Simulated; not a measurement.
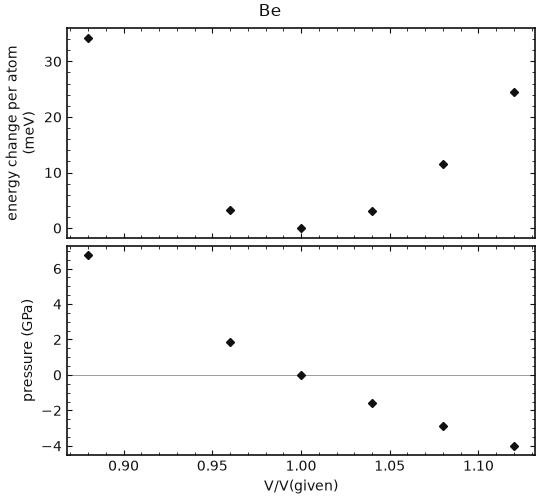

The figure shows the energy change per atom and pressure against V/V(given) for Be, space group Fd-3m (No. 227).

Cell as given: a = 3.487 Å, b = 3.487 Å, c = 3.487 Å, α = 60.00°, β = 60.00°, γ = 60.00°; 2 atoms.

Computed with an electronic-structure code: plane-wave DFT, scalar-relativistic PAW made under PBE with cores redone for the functional, no dispersion; the given relaxed cell is scaled uniformly, energy at zero smearing counts from the unscaled cell, pressure at the given Fermi-Dirac smearing is positive in compression. Level: r2SCAN, no spin polarisation.

- wave cutoff: 500 eV
- smearing width: 0.1 eV
- k mesh: 12×12×12

V(given) is 15.00 Å³/atom.

The point at V/V(given) 0.92 is left out of the plot. What does the calculation give there?

| V/V(given) | energy change per atom (meV) | pressure (GPa) |
| --- | --- | --- |
| 0.92 | 14.24 | 4.09 |

Time and hardware: 7 timed runs behind this (r2SCAN equation of state; inputs of 2 atoms) took 4.4 to 5.1 s of wall time each (median 4.7 s), on one thread of Intel Xeon Platinum 8259CL (Skylake/Cascade Lake). The hosts were shared, so the times are rough. The program was a development build.
